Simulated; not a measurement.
# Geometry relaxation of SrTiO3 (part 2 of 2)

Continued. System: SrTiO3 (R-3, 10 atoms in the cell). Method: DFT, r2SCAN+rVV10, plane waves, PAW, no spin polarisation; cutoff 500 eV, 6×6×6 k-mesh, Fermi–Dirac smearing of 0.03 eV. The structure was built on a prototype by a generator; it need not be a known phase. The geometry comes from this level: PBEsol.

Geometry of the input (Å; fractional positions):
```
5.3548  -0.0334  -0.0299
-2.6485  4.6540  -0.0013
-2.6577  -1.5110  5.2534
Sr 0.7388  0.8694  0.6082
Sr 0.2612  0.1306  0.3918
Ti 0.6933  0.3466  0.0400
Ti 0.3067  0.6534  0.9601
O  0.7246  0.6595  0.2190
O  0.4406  0.9349  0.7810
O  0.8461  0.5057  0.7810
O  0.1539  0.4943  0.2190
O  0.5594  0.0651  0.2190
O  0.2754  0.3405  0.7810
```

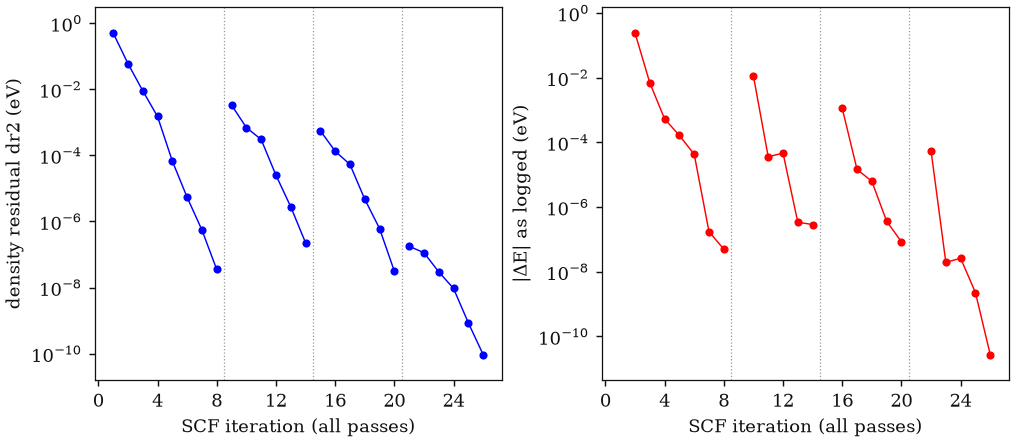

Figure 1. Convergence of the self-consistent field: density residual dr2 and size of the energy change against the SCF iteration. The dotted lines part the SCF passes of the relaxation: geometry steps, rejected trials and re-solves on a re-selected basis. The passes take 8, 6, 6 and 6 iterations.

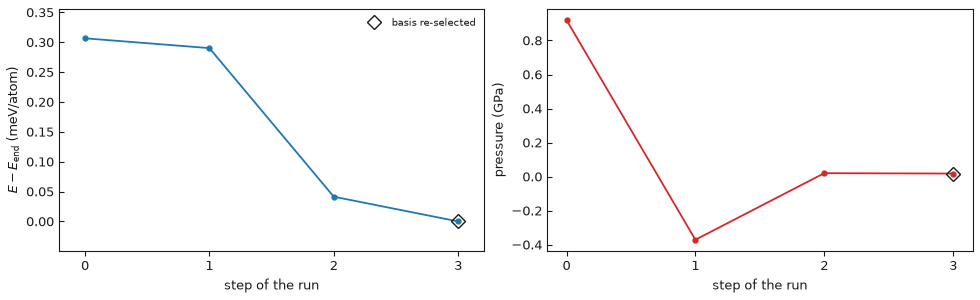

Figure 2. Progress of the relaxation, step by step (the first geometry is step 0 here and step 1 in the log). The largest moves relative to the cell, 0.004 Å, are those of O5, O6, O7, O8, O9 and O10. By element the largest moves are O 0.004 Å, Ti 0.002 Å, Sr 0.001 Å. Cell: a = b 5.355 → 5.364 Å (+0.2 %), c 6.078 → 6.097 Å (+0.3 %). Volume +0.7 %. Distances before and after: Sr1–O5 2.573 → 2.584 Å, Sr1–O10 2.411 → 2.419 Å. The space group stays R-3 (No. 148). After 2 geometry steps the energy has fallen by 0.3 meV per atom. The largest force component goes from 0.041 to 0.0074 eV/Å. The pressure goes from 0.92 to 0.02 GPa. A last SCF at the same geometry on a re-selected plane-wave basis shifts the energy by next to nothing (0.0 meV per atom). (Atoms are counted from 1 in the order of the input.)

```
basis re-selected at this cell: Δ(F+E_penalty+E_count) = -4.139e-4 eV, ΔP = -0.002 GPa vs the last step (what re-selecting the basis moved, of the pressure what is left beyond the Pulay correction that the steps carried, after the strain that the cell walked since its last selection, with what the two solves' SCF thresholds leave and, on support functions, any second-order correction that the steps lacked; it is no measure of the basis error at this ecutwfc). This SCF's stress stands 1.99e-2 GPa from its target on what of the cell is left free (relax.cell.stress_tol is 5.00e-2 GPa) and its largest allowed force component is 7.35e-3 eV/Å (relax.f_tol is 1.00e-2 eV/Å): within both
SCF converged after 6 iterations
Free energy (F): -15542.233754 eV
Harris-Foulkes:  -15542.233754 eV  (|F-HF|=4.91e-11)
Internal energy: -15542.233754 eV  (E = F + TS)
E sigma→0 (E₀):  -15542.233754 eV
Fermi energy:    9.810394 eV
--- Per-component energies (eV) ---
  E_band       = -583.999072
  E_kinetic    = 2103.298336
  E_local      = -5463.834603  (includes V_loc(G=0)·N_el)
  E_nonlocal   = 690.660185
  E_hartree    = 1964.758254
  E_xc         = -956.493411
  E_vxc        = -1266.752383  (∫ρ·V_xc dr)
  E_paw        = -8498.805592  (= ΣΔE_a)
  E_vpaw       = -655.578987  (= ΣTr[D̂ρ^β])
  E_aug_tail   = 0.004641  (compensation charges beyond the density's cutoff)
  E_vtau       = 78.686886  (kinetic-family band-sum trace: ∫τ·v_τ [+ j·A + Jᵃ·Aᵃ] dr)
  E_ewald      = -5380.830931
  E_core_change = -0.990633  (= ΣΔE_core)
  E_smearing   = -0.000000  (= −TS)
  E_closure    = 0.000000  (closes the sum)
  Σ components = -15542.233754   (vs F -15542.233754, Δ=0.00e0)
--- Forces (eV/Å), atoms counted from 1 ---
  atom   1  Sr    -0.00000949    -0.00004353    -0.00223156
  atom   2  Sr     0.00000949     0.00004353     0.00223156
  atom   3  Ti     0.00001846     0.00029153     0.00735387
  atom   4  Ti    -0.00001846    -0.00029153    -0.00735387
  atom   5  O      0.00214469    -0.00008397     0.00471325
  atom   6  O      0.00087265    -0.00200527    -0.00486578
  atom   7  O      0.00109241     0.00165936    -0.00470293
  atom   8  O     -0.00109241    -0.00165936     0.00470293
  atom   9  O     -0.00087265     0.00200527     0.00486578
  atom  10  O     -0.00214469     0.00008397    -0.00471325
  max |Σ_I F_I| component: 1.36e-19 eV/Å
--- Stress (GPa, compression-positive) ---
        0.019225      -0.000019      -0.000195
       -0.000018       0.019854       0.000567
       -0.000194       0.000564       0.015321
  P = ⅓ Tr σ = 0.0181 GPa (0.181 kbar)
--- Relaxed structure (3 steps of the walk, 3 accepted, 1 SCFs on fresh bases) ---
  F+E_penalty+E_count = -15542.23375406 eV   max|allowed force component| = 7.354e-3 eV/Å   (the final SCF, on the basis selected at the relaxed cell)
  cell:  # Å, volume = 130.8665 Å³
    - [5.3640371251056775, -0.03347746799886324, -0.029917056621821998]
    - [-2.6530948934556657, 4.662131842691432, -0.0013181257371553594]
    - [-2.662232277450103, -1.513573298573457, 5.271825124487572]
  atoms:
    - { symbol: Sr, position: [0.7387240116545499, 0.8693642647276775, 0.6080837628364774] }
    - { symbol: Sr, position: [0.26127598834545035, 0.13063573527232256, 0.39191623716352303] }
    - { symbol: Ti, position: [0.6929929034664166, 0.34649345714007895, 0.039490744587584815] }
    - { symbol: Ti, position: [0.3070070965335839, 0.6535065428599212, 0.9605092554124154] }
    - { symbol: O, position: [0.7242383287143164, 0.6588653032953696, 0.21830972668871415] }
    - { symbol: O, position: [0.44057083390365004, 0.934631541624575, 0.7816964865137148] }
    - { symbol: O, position: [0.8470733021513989, 0.505941423768412, 0.7816937083795937] }
    - { symbol: O, position: [0.1529266978486014, 0.494058576231588, 0.21830629162040646] }
    - { symbol: O, position: [0.5594291660963504, 0.06536845837542514, 0.21830351348628552] }
    - { symbol: O, position: [0.27576167128568435, 0.3411346967046306, 0.7816902733112864] }
```

## Trajectory as extended XYZ (Å, eV, eV/Å), 4 frames, from step=1 to step=4
```
10
Lattice="5.3548 -0.0334 -0.0299 -2.6485 4.6540 -0.0013 -2.6577 -1.5110 5.2534" Properties=species:S:1:pos:R:3:forces:R:3 step=1 energy=-15542.23069 pressure_GPa=0.92
Sr    0.0371    3.1025    3.1721   -0.0001  -0.0003   0.0016
Sr    0.0115    0.0070    2.0501    0.0001   0.0003  -0.0016
Ti    2.6882    1.5297    0.1887    0.0000   0.0003  -0.0089
Ti   -2.6396    1.5798    5.0335    0.0000  -0.0003   0.0089
O     1.5514    2.7144    1.1279    0.0180  -0.0365  -0.0213
O    -2.1927    3.1562    4.0886   -0.0227  -0.0338   0.0218
O     1.1158    1.1450    4.0771    0.0408  -0.0026   0.0215
O    -1.0672    1.9646    1.1452   -0.0408   0.0026  -0.0215
O     2.2412   -0.0467    1.1336    0.0227   0.0338  -0.0218
O    -1.5029    0.3952    4.0943   -0.0180   0.0365   0.0213
10
Lattice="5.3702 -0.0335 -0.0300 -2.6561 4.6675 -0.0013 -2.6653 -1.5153 5.2833" Properties=species:S:1:pos:R:3:forces:R:3 step=2 energy=-15542.23085 pressure_GPa=-0.37
Sr    0.0372    3.1115    3.1867    0.0004   0.0003   0.0151
Sr    0.0116    0.0071    2.0654   -0.0004  -0.0003  -0.0151
Ti    2.6959    1.5342    0.1850    0.0001   0.0002   0.0121
Ti   -2.6471    1.5845    5.0670   -0.0001  -0.0002  -0.0121
O     1.5589    2.7191    1.1257   -0.0125   0.0496   0.0826
O    -2.2002    3.1613    4.1207    0.0360   0.0355  -0.0837
O     1.1234    1.1493    4.1091   -0.0500   0.0131  -0.0829
O    -1.0746    1.9693    1.1430    0.0500  -0.0131   0.0829
O     2.2490   -0.0426    1.1313   -0.0360  -0.0355   0.0837
O    -1.5101    0.3996    4.1264    0.0125  -0.0496  -0.0826
10
Lattice="5.3640 -0.0335 -0.0299 -2.6531 4.6621 -0.0013 -2.6622 -1.5136 5.2718" Properties=species:S:1:pos:R:3:forces:R:3 step=3 energy=-15542.23334 pressure_GPa=0.02
Sr    0.0372    3.1080    3.1825    0.0000   0.0000  -0.0022
Sr    0.0115    0.0071    2.0581    0.0000   0.0000   0.0022
Ti    2.6928    1.5324    0.1870    0.0000   0.0003   0.0072
Ti   -2.6441    1.5827    5.0536    0.0000  -0.0003  -0.0072
O     1.5556    2.7170    1.1284    0.0021   0.0000   0.0047
O    -2.1975    3.1595    4.1066    0.0009  -0.0019  -0.0049
O     1.1204    1.1473    4.0949    0.0010   0.0016  -0.0047
O    -1.0717    1.9678    1.1456   -0.0010  -0.0016   0.0047
O     2.2462   -0.0444    1.1340   -0.0009   0.0019   0.0049
O    -1.5069    0.3980    4.1122   -0.0021   0.0000  -0.0047
10
Lattice="5.3640 -0.0335 -0.0299 -2.6531 4.6621 -0.0013 -2.6622 -1.5136 5.2718" Properties=species:S:1:pos:R:3:forces:R:3 step=4 energy=-15542.23375 pressure_GPa=0.02
Sr    0.0372    3.1080    3.1825    0.0000   0.0000  -0.0022
Sr    0.0115    0.0071    2.0581    0.0000   0.0000   0.0022
Ti    2.6928    1.5324    0.1870    0.0000   0.0003   0.0074
Ti   -2.6441    1.5827    5.0536    0.0000  -0.0003  -0.0074
O     1.5556    2.7170    1.1284    0.0021  -0.0001   0.0047
O    -2.1975    3.1595    4.1066    0.0009  -0.0020  -0.0049
O     1.1204    1.1473    4.0949    0.0011   0.0017  -0.0047
O    -1.0717    1.9678    1.1456   -0.0011  -0.0017   0.0047
O     2.2462   -0.0444    1.1340   -0.0009   0.0020   0.0049
O    -1.5069    0.3980    4.1122   -0.0021   0.0001  -0.0047
```

## Key numbers

```tsv
quantity	value
outcome	converged
space group (tolerance 0.01 Å)	R-3 (148)
electrons treated	80
free energy	−15542.2338 eV
Fermi energy	9.810 eV
pressure	0.02 GPa
final volume	130.87 Å³
largest force (length of the vector) at the end	0.007 eV/Å
final cell	a = 5.364 Å, b = 5.364 Å, c = 6.097 Å, α = 90.00°, β = 116.10°, γ = 120.00°
hardware	4 threads of INTEL XEON PLATINUM @ 2.10GHz (Emerald Rapids), 24 GiB of memory available, shared host
wall time	58 s (CPU time 3.7 min)
peak memory	1.5 GiB
```

## Remarks

The program warns: the structure was made exactly symmetric.
